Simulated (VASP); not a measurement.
Core levels calculation of GaN (part 1 of 2)

The run: core levels calculation of GaN (8 atoms in the cell). Method and program: Kohn-Sham DFT of a periodic cell, PBE, VASP PAW PBE potentials, recommended, no spin polarisation (VASP 6.6.1).

The structure was built on a prototype by a generator; it need not be a known phase.

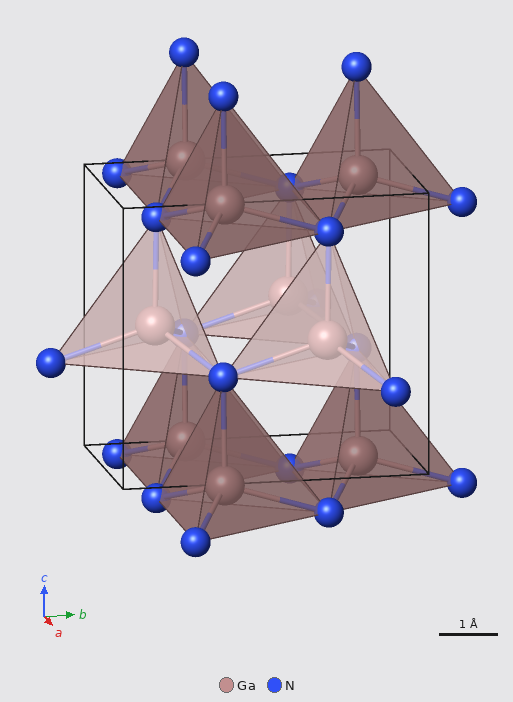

Fig. 1: The structure (polyhedral view of the cell of the calculation, set on other vectors, seen slightly off an axis; polyhedra are completed across the faces of the cell).

**Key numbers**

- outcome: converged
- space group (tolerance 0.01 Å): Cmc2₁ (36)
- electrons treated: 72
- free energy: −48.3632 eV
- Fermi energy of the self-consistent step: 5.922 eV
- gap on the k-point mesh: 1.93 eV
- pressure: 8.86 GPa
- largest force (length of the vector): 0.004 eV/Å
- hardware: 1 thread of Intel Xeon (Sapphire Rapids), 64 GiB of memory available, shared host
- wall time: 1.7 min
- peak memory: 0.25 GiB

**INCAR**
```
PREC = Accurate
ENCUT = 520
EDIFF = 1E-7
ISMEAR = 0
SIGMA = 0.05
LREAL = F
LASPH = T
NELM = 80
ALGO = Normal
ISIF = 2
LWAVE = F
LCHARG = F
GGA = PE
ICORELEVEL = 1
```

**KPOINTS**
```
Automatic mesh
0
Gamma
  4 4 7
```

**POSCAR**
```
GaN
1.0
    5.4218070000      0.0000000000      0.0000000000
    0.0000000000      5.0179560000      0.0000000000
    0.0000000000      0.0000000000      3.2975010000
Ga N
4 4
Direct
    0.3319840000     -0.0040523000      0.0000000000
    0.6680160000      0.4959480000      0.0000000000
    0.1680160000      0.4959480000      0.5000000000
    0.8319840000     -0.0040523000      0.5000000000
    0.3273900000      0.3807870000      0.0000000000
    0.6726100000      0.8807870000      0.0000000000
    0.1726100000      0.8807870000      0.5000000000
    0.8273900000      0.3807870000      0.5000000000
```

Run as:
```bash
cat potpaw_PBE.64/Ga_d/POTCAR potpaw_PBE.64/N/POTCAR > POTCAR
mpirun -np 1 vasp_std > vasp.out
```

**OSZICAR**
```
N       E                     dE             d eps       ncg     rms          rms(c)
DAV:   1     0.789911466385E+03    0.78991E+03   -0.33666E+04  3353   0.316E+03
DAV:   2     0.101617024727E+03   -0.68829E+03   -0.66550E+03  3272   0.720E+02
DAV:   3    -0.440259494406E+02   -0.14564E+03   -0.14119E+03  3537   0.226E+02
DAV:   4    -0.562060306905E+02   -0.12180E+02   -0.12095E+02  3981   0.670E+01
DAV:   5    -0.565372647855E+02   -0.33123E+00   -0.33046E+00  3993   0.116E+01    0.155E+01
DAV:   6    -0.480650171221E+02    0.84722E+01   -0.30886E+01  5852   0.600E+01    0.422E+00
DAV:   7    -0.484050819295E+02   -0.34006E+00   -0.46347E+00  3457   0.123E+01    0.386E+00
DAV:   8    -0.483917183493E+02    0.13364E-01   -0.51939E-01  4556   0.911E+00    0.103E+00
DAV:   9    -0.483612049700E+02    0.30513E-01   -0.17336E-01  4882   0.546E+00    0.376E-01
DAV:  10    -0.483628994059E+02   -0.16944E-02   -0.16962E-02  3750   0.869E-01    0.132E-01
DAV:  11    -0.483631823055E+02   -0.28290E-03   -0.15649E-03  4470   0.502E-01    0.738E-02
DAV:  12    -0.483631847172E+02   -0.24117E-05   -0.23328E-04  3573   0.130E-01    0.283E-02
DAV:  13    -0.483631847835E+02   -0.66326E-07   -0.42023E-05  4805   0.389E-02    0.536E-03
DAV:  14    -0.483631844196E+02    0.36389E-06   -0.80900E-06  5408   0.345E-02    0.796E-03
DAV:  15    -0.483631848565E+02   -0.43689E-06   -0.26425E-06  3663   0.108E-02    0.171E-03
DAV:  16    -0.483631849100E+02   -0.53487E-07   -0.52537E-07  2972   0.414E-03
   1 F= -.48363185E+02 E0= -.48363185E+02  d E =-.271089E-17
```

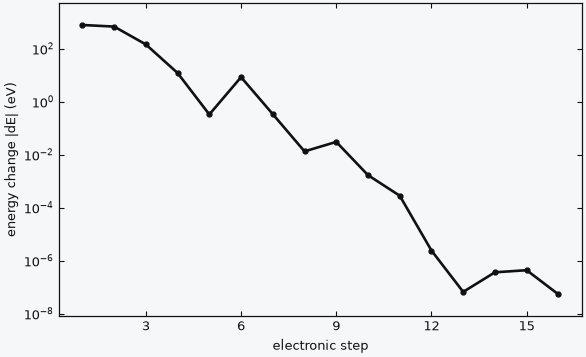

Fig. 2: Convergence of the self-consistent field: energy change |dE| against the electronic step. It takes 16 electronic steps. The density is held fixed in the first few steps, and dE rises again when its update begins.

**Parts of OUTCAR**
```
PREC = Accurate
   ENCUT = 520
   EDIFF = 1E-7
   ISMEAR = 0
   LREAL = F
   LASPH = T
   NELM = 80
   ISIF = 2
   GGA = PE

 ion  position               nearest neighbor table
   1  0.332  0.996  0.000-   5 1.93   6 1.94   7 1.95   7 1.95
   2  0.668  0.496  0.000-   6 1.93   5 1.94   8 1.95   8 1.95
   3  0.168  0.496  0.500-   7 1.93   8 1.94   5 1.95   5 1.95
   4  0.832  0.996  0.500-   8 1.93   7 1.94   6 1.95   6 1.95
   5  0.327  0.381  0.000-   1 1.93   2 1.94   3 1.95   3 1.95
   6  0.673  0.881  0.000-   2 1.93   1 1.94   4 1.95   4 1.95
   7  0.173  0.881  0.500-   3 1.93   4 1.94   1 1.95   1 1.95
   8  0.827  0.381  0.500-   4 1.93   3 1.94   2 1.95   2 1.95

  LATTYP: Found a simple orthorhombic cell.
 ALAT       =     3.2975010000
 B/A-ratio  =     1.5217451033
 C/A-ratio  =     1.6442169388

  Lattice vectors:

 A1 = (   0.0000000000,   0.0000000000,  -3.2975010000)
 A2 = (   0.0000000000,   5.0179560000,   0.0000000000)
 A3 = (   5.4218070000,   0.0000000000,   0.0000000000)

Analysis of symmetry for initial positions (statically):
=====================================================================
 Subroutine PRICEL returns following result:

  LATTYP: Found a base centered orthorhombic cell.
 ALAT       =     3.2975010000
 B/A-ratio  =     1.6442169388
 C/A-ratio  =     1.5217451033

  Lattice vectors:

 A1 = (  -2.7109035000,   0.0000000000,   1.6487505000)
 A2 = (   2.7109035000,   0.0000000000,   1.6487505000)
 A3 = (   0.0000000000,   5.0179560000,   0.0000000000)

   2 primitive cells build up your supercell.

 Routine SETGRP: Setting up the symmetry group for a
 simple orthorhombic supercell.

 Subroutine GETGRP returns: Found  4 space group operations
 (whereof  2 operations were pure point group operations)
 out of a pool of  8 trial point group operations.

The static configuration has the point symmetry C_1h.
 The point group associated with its full space group is C_2v.

Analysis of symmetry for dynamics (positions and initial velocities):
=====================================================================
 Subroutine PRICEL returns following result:

  LATTYP: Found a base centered orthorhombic cell.
 ALAT       =     3.2975010000
 B/A-ratio  =     1.6442169388
 C/A-ratio  =     1.5217451033

  Lattice vectors:

 A1 = (  -2.7109035000,   0.0000000000,   1.6487505000)
 A2 = (   2.7109035000,   0.0000000000,   1.6487505000)
 A3 = (   0.0000000000,   5.0179560000,   0.0000000000)

   2 primitive cells build up your supercell.

 Routine SETGRP: Setting up the symmetry group for a
 simple orthorhombic supercell.

 Subroutine GETGRP returns: Found  4 space group operations
 (whereof  2 operations were pure point group operations)
 out of a pool of  8 trial point group operations.

The dynamic configuration has the point symmetry C_1h.
 The point group associated with its full space group is C_2v.

 Subroutine INISYM returns: Found  4 space group operations
 (whereof  2 operations are pure point group operations),
 and found     2 'primitive' translations

----------------------------------------------------------------------------------------

                                     Primitive cell

  volume of cell :      44.8565

  direct lattice vectors                    reciprocal lattice vectors
    -2.710903500  0.000000000  1.648750500    -0.184440354  0.000000000  0.303259954
     2.710903500  0.000000000  1.648750500     0.184440354  0.000000000  0.303259954
     0.000000000  5.017956000  0.000000000     0.000000000  0.199284330  0.000000000

  length of vectors
     3.172912857  3.172912857  5.017956000     0.354943437  0.354943437  0.199284330

  position of ions in fractional coordinates (direct lattice)
     0.668016000  0.331984000  0.995947700
     0.331984000  0.668016000  0.495948000
     0.672610000  0.327390000  0.380787000
     0.327390000  0.672610000  0.880787000

  ion indices of the primitive-cell ions
   primitive index   ion index
                 1           1
                 2           2
                 3           5
                 4           6

----------------------------------------------------------------------------------------

 KPOINTS: Automatic mesh

Automatic generation of k-mesh.
 Grid dimensions read from file:
 generate k-points for:    4    4    7

 Generating k-lattice:

  Cartesian coordinates                     Fractional coordinates (reciprocal lattice)
     0.046110088  0.000000000  0.000000000     0.250000000  0.000000000  0.000000000
     0.000000000  0.049821083  0.000000000     0.000000000  0.250000000  0.000000000
     0.000000000  0.000000000  0.043322851     0.000000000  0.000000000  0.142857143

  Length of vectors
     0.046110088  0.049821083  0.043322851

  Shift w.r.t. Gamma in fractional coordinates (k-lattice)
     0.000000000  0.000000000  0.000000000

 Subroutine IBZKPT returns following result:
 ===========================================

 Found     36 irreducible k-points:

 Following reciprocal coordinates:
            Coordinates               Weight
  0.000000  0.000000  0.000000      1.000000
  0.250000  0.000000  0.000000      2.000000
  0.500000  0.000000  0.000000      1.000000
  0.000000  0.250000  0.000000      2.000000
  0.250000  0.250000  0.000000      4.000000
  0.500000  0.250000  0.000000      2.000000
  0.000000  0.500000  0.000000      1.000000
  0.250000  0.500000  0.000000      2.000000
  0.500000  0.500000  0.000000      1.000000
  0.000000  0.000000  0.142857      2.000000
  0.250000  0.000000  0.142857      4.000000
  0.500000  0.000000  0.142857      2.000000
  0.000000  0.250000  0.142857      4.000000
  0.250000  0.250000  0.142857      8.000000
  0.500000  0.250000  0.142857      4.000000
  0.000000  0.500000  0.142857      2.000000
  0.250000  0.500000  0.142857      4.000000
  0.500000  0.500000  0.142857      2.000000
  0.000000  0.000000  0.285714      2.000000
  0.250000  0.000000  0.285714      4.000000
  0.500000  0.000000  0.285714      2.000000
  0.000000  0.250000  0.285714      4.000000
  0.250000  0.250000  0.285714      8.000000
  0.500000  0.250000  0.285714      4.000000
 [... further k-points ...]
   k-points           NKPTS =     36   k-points in BZ     NKDIM =     36   number of bands    NBANDS=     43
   number of dos      NEDOS =    301   number of ions     NIONS =      8
   total plane-waves  NPLWV =  44800
   dimension x,y,z NGX =    40 NGY =   40 NGZ =   28
   dimension x,y,z NGXF=    80 NGYF=   80 NGZF=   56
   ions per type =               4   4
   NGX,Y,Z   is equivalent  to a cutoff of  12.26, 13.25, 14.12 a.u.
   NGXF,Y,Z  is equivalent  to a cutoff of  24.53, 26.50, 28.23 a.u.
 SYSTEM =  unknown system
   PREC   = accura    normal or accurate (medium, high low for compatibility)
   ISTART =      0    job   : 0-new  1-cont  2-samecut
   ICHARG =      2    charge: 1-file 2-atom 10-const
   ISPIN  =      1    spin polarized calculation?
   LNONCOLLINEAR =      F non collinear calculations
   LSORBIT =      F    spin-orbit coupling
   LASPH  =      T    aspherical Exc in radial PAW
   ENCUT  =  520.0 eV  38.22 Ry    6.18 a.u.  10.08  9.33  6.13*2*pi/ulx,y,z
   NELM   =     80;   NELMIN=  2; NELMDL= -5     # of ELM steps
   EDIFF  = 0.1E-06   stopping-criterion for ELM
   LREAL  =      F    real-space projection
   EDIFFG = 0.1E-05   stopping-criterion for IOM
   NSW    =      0    number of steps for IOM
   IBRION =     -1    ionic relax: 0-MD 1-quasi-New 2-CG
   NFREE  =      0    steps in history (QN), initial steepest desc. (CG)
   ISIF   =      2    stress and relaxation
   ISYM   =      2    0-nonsym 1-usesym 2-fastsym
   POTIM  = 0.5000    time-step for ionic-motion
   TEBEG  =    0.0;   TEEND  =   0.0 temperature during run
   PSTRESS=    0.0 pullay stress
   NELECT =      72.0000    total number of electrons
   NUPDOWN=      -1.0000    fix difference up-down
   EMIN   =  10.00;   EMAX   =-10.00  energy-range for DOS
   EFERMI =   0.00;   METHOD = LEGACY
   ISMEAR =     0;   SIGMA  =   0.05  broadening in eV -4-tet -1-fermi 0-gaus
   EFERMI_NEDOS =   21; number of points for ismear=-14 and -15
   IALGO  =     38    algorithm
   IMIX   =      4    mixing-type and parameters
     AMIX     =   0.40;   BMIX     =  1.00
     AMIX_MAG =   1.60;   BMIX_MAG =  1.00
  volume/ion in A,a.u.               =      11.21        75.68
  Fermi-wavevector in a.u.,A,eV,Ry     =   1.521366  2.874965 31.491427  2.314555
  Thomas-Fermi vector in A             =   2.630091
   LORBIT       =      0    0 simple, 1 ext, 2 COOP (PROOUT), +10 PAW based schemes
   GGA     = PE    functional components
   LHFCALC =     F    Hartree Fock is set to
   AEXX    =    0.0000 exact exchange contribution
   IVDW    =     0    specifies the selected vdW correction
   LEPSILON=     F    determine dielectric tensor
   LRPA    =     F    only Hartree local field effects (RPA)
 non-spin polarized calculation
 Gauss-broadening in eV      SIGMA  =   0.05
  energy-cutoff  :      520.00
  volume of cell :       89.71
 maximum number of plane-waves:      2446
   NGX = 21   NGY = 19   NGZ = 13

 number of electron      71.9999960 magnetization

 Free energy of the ion-electron system (eV)
  ---------------------------------------------------
  ext. energy  EPLUGINS =         0.00000000
  ---------------------------------------------------
  free energy    TOTEN  =       -48.36318491 eV

  energy without entropy =      -48.36318491  energy(sigma->0) =      -48.36318491

 the core state eigenenergies are
   1-  1s -10216.7267  2s  -1250.1486  2p  -1086.6025  3s   -136.4855  3p    -87.2330

   2-  1s -10216.7267  2s  -1250.1486  2p  -1086.6025  3s   -136.4855  3p    -87.2330

   3-  1s -10216.7267  2s  -1250.1486  2p  -1086.6025  3s   -136.4855  3p    -87.2330

   4-  1s -10216.7267  2s  -1250.1486  2p  -1086.6025  3s   -136.4855  3p    -87.2330

   5-  1s   -369.6978
   6-  1s   -369.6979
   7-  1s   -369.6979
   8-  1s   -369.6978
```
